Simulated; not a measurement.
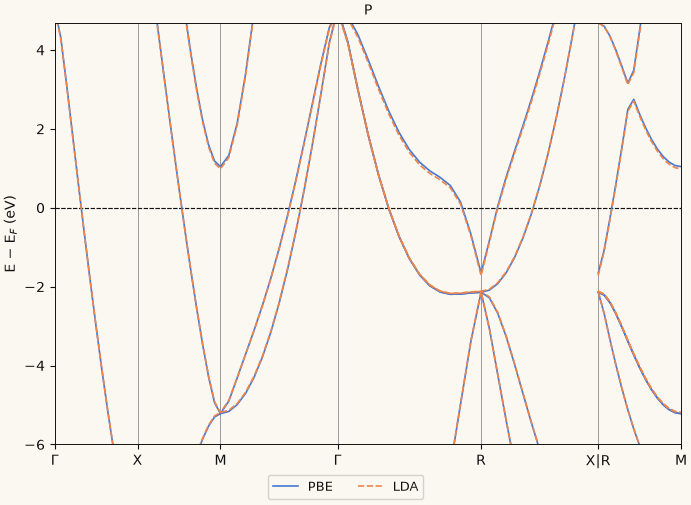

Band structures of P, space group Pm-3m (No. 221), 1 atom in the cell, by two methods on the same cell. Each is counted from its own Fermi level.

### What changes from one method to the other?

Both give a metal. The 3 bands that come within 1 eV of the Fermi level differ by 0.04 eV on average and by 0.10 eV at most (between X and M).

Settings. PBE: DFT PBE, scalar-relativistic, plane waves, PAW, no spin polarisation, 22×22×22 k mesh, 420 eV cutoff. LDA: DFT LDA, scalar-relativistic, plane waves, PAW, no spin polarisation, 22×22×22 k mesh, 420 eV cutoff.

The structure is an invented one, so it need not be a known or stable phase.

Time and hardware: of two timed runs behind this, the shorter needed 8.5 s of wall time and the longer 8.8 s, on one thread of Arm Neoverse V2. The hosts were shared, and the program was a development build.
